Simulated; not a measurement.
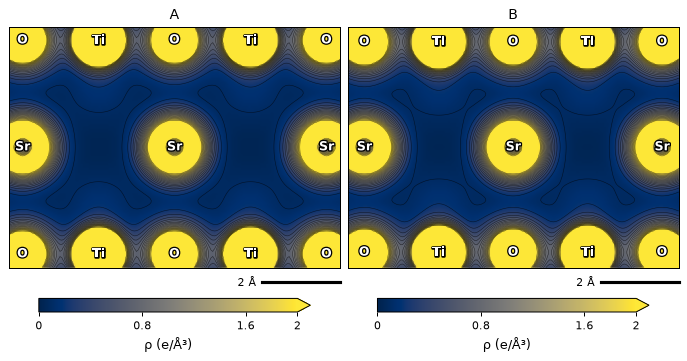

SrTiO3. The valence electron density of two cells that differ in size and shape, on the (011) plane of each (indices in the axes of the calculation cell), at one length scale and on one colour scale: A has 11.8 Å³ an atom and B 11.2.

All numbers below come from DFT, PBE, plane-wave PAW, default files, scalar-relativistic, frozen cores.

The larger cell:

```xyz
5
Lattice="3.9050 0.0000 0.0000 0.0000 3.9050 0.0000 0.0000 0.0000 3.8660" Properties=species:S:1:pos:R:3 pbc="T T T"
Sr    0.0000    0.0000    0.0000
Ti    1.9525    1.9525    1.9330
O     0.0000    1.9525    1.9330
O     1.9525    0.0000    1.9330
O     1.9525    1.9525    0.0000
```

The smaller cell: a = 3.825 Å, b = 3.825 Å, c = 3.825 Å, α = 90.00°, β = 90.00°, γ = 90.00°.

What does the compression do to the bonding and the properties?

Answer. From the larger cell to the smaller, Sr–O goes from 2.75 to 2.70 Å, and the density at its midpoint from 0.15 to 0.17 e/Å³; Ti–O goes from 1.95 to 1.91 Å, and the density at its midpoint from 0.71 to 0.78 e/Å³; the pressure goes from 6 to 18 GPa; the Kohn–Sham gap goes from 1.9 eV to 2.0 eV.

Timing: of two timed runs behind this (inputs of 5 atoms), the shorter needed 14 s of wall time and the longer 24 s, on one thread of Intel Xeon at 2.5 GHz (Skylake/Cascade Lake). Launch command: `dft run input.yaml --threads 1 --pin off --max-ram 3072MiB --backend cpu --events-out ev --progress --plain --runs-dir out`. The hosts were shared, and the program was a development build.
